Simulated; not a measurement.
This input was run:

```
crystal:
  lattice:
    - [2.9819920928, -2.89e-08, 0.0]
    - [-1.4909960214, 2.5824809207, 0.0]
    - [0.0, 0.0, 10.0777081]
  atoms:
    - { symbol: Mg, position: [0.6666666667, 0.3333333333, 0.878053] }
    - { symbol: Mg, position: [0.3333333333, 0.6666666667, 0.121947] }
    - { symbol: Mg, position: [0.3333333333, 0.6666666667, 0.378053] }
    - { symbol: Mg, position: [0.6666666667, 0.3333333333, 0.621947] }
    - { symbol: O, position: [0.0, 0.0, 0.0] }
    - { symbol: O, position: [0.0, 0.0, 0.5] }
    - { symbol: O, position: [0.6666666667, 0.3333333333, 0.25] }
    - { symbol: O, position: [0.3333333333, 0.6666666667, 0.75] }
basis:
  ecutwfc: 500
kpoints:
  mp_grid: { grid: [12, 12, 4] }
  band_path:
    path:
      - [[0.0, 0.0, 0.0], [0.5, 0.0, 0.0], [0.33333333, 0.33333333, 0.0], [0.0, 0.0, 0.0], [0.0, 0.0, 0.5], [0.5, 0.0, 0.5], [0.33333333, 0.33333333, 0.5], [0.0, 0.0, 0.5]]
      - [[0.5, 0.0, 0.5], [0.5, 0.0, 0.0]]
      - [[0.33333333, 0.33333333, 0.5], [0.33333333, 0.33333333, 0.0]]
    npoints: 14
hamiltonian:
  xc: r2scan
scf:
  occupations: { method: gaussian, width: 0.02 }
  n_extra_bands: 20
output:
  forces: true
  stress: true
  eigenvalues: true
  populations: true
  dos: { projected: true, de: 0.02, nscf_kmesh: { grid: [18, 18, 6] } }
  bader: true
  write_density: true
  write_potential: true
  elf: true
  volumetric_format: npy
```

Launched with:
```bash
dft run input.yaml --threads 4 --pin off --max-ram 8192MiB --backend cpu --events-out ev --progress --plain --runs-dir out
```

Predict the main features of the band structure and density of states. The path is Γ–M–K–Γ–A–L–H–A|L–M|H–K.

The bands leave a gap. The gap along this path is 5.02 eV and direct: both edges lie at Γ. Two bands meet at the valence-band top at Γ: it is doubly degenerate (spin aside). The next level lies only 0.12 eV lower. The direct gaps are 5.02 eV at Γ and 5.97 eV at A. By projected weight, the top eV of the valence band is O almost alone.

The structure is an invented one, so it need not be a known or stable phase. The cell is at −5 GPa in this functional.

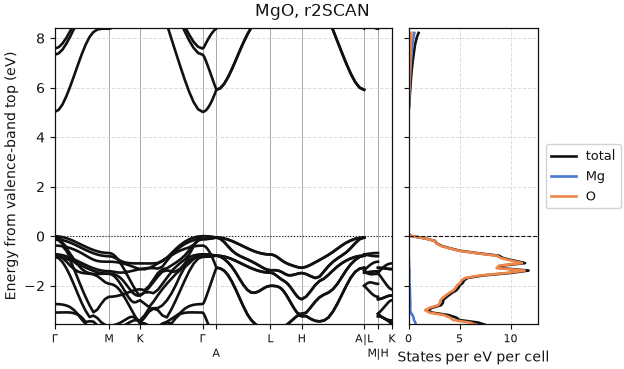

Band structure and density of states. Energies are counted from the top of the valence band. The partial curves are projected on Löwdin-orthogonalised atomic shells.

The r2SCAN single point behind this (8 atoms in its input) took 34 s on 4 threads of Arm Neoverse V1, with a peak memory of 0.8 GiB. The host was shared with other jobs. The program was a development build.
